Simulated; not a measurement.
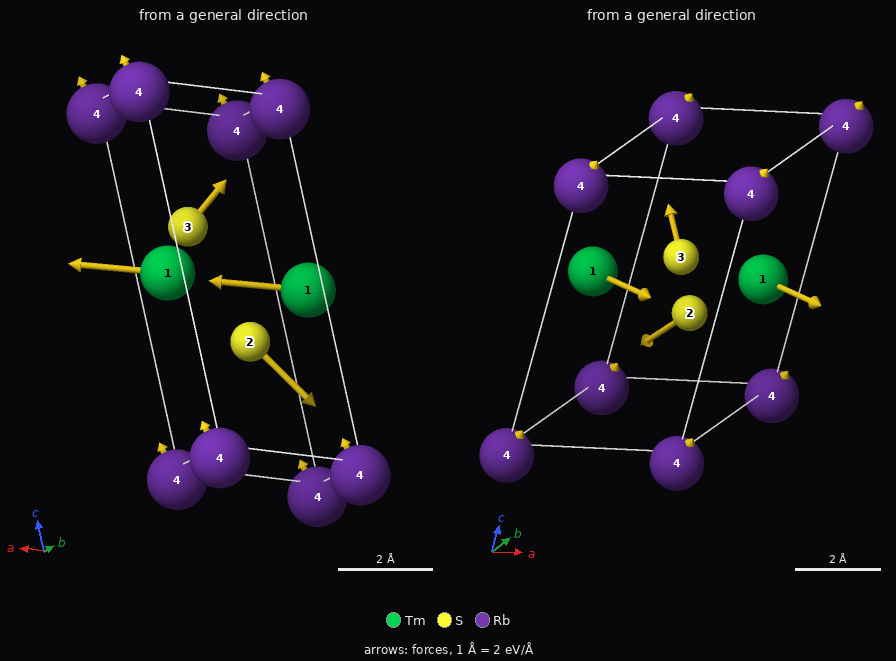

The structure above is drawn in spheres-only style and viewed from two general directions. The outline marks the cell (the run's own, in a reduced setting). The arrows are the computed forces on the atoms.

System: RbTmS2. Method used: unnamed code, DFT, PAW plane waves, PBE. It ran with plane waves up to 420 eV, k-points about 0.38 Å⁻¹ apart, Fermi-Dirac smearing of 0.1 eV, no spin polarisation (a spin-restricted run, not always the ground state).

Q: Is the structure at rest?

A: No. The atoms still feel forces of up to about 3.2 eV/Å, far above a usual threshold of 0.01 to 0.03 eV/Å.

Q: Identify the atom with the maximum force.

A: Tm1 and S2, about 3.2 eV/Å.

What is drawn is a known structure type with the cell strained and the atoms shaken on purpose; it hasn't been relaxed. It was run through an electronic-structure code as a DFT input.

Run time: the run behind this (4 atoms in its input) took 59 s (wall time) on one thread (processor not recorded). The program was a development build.
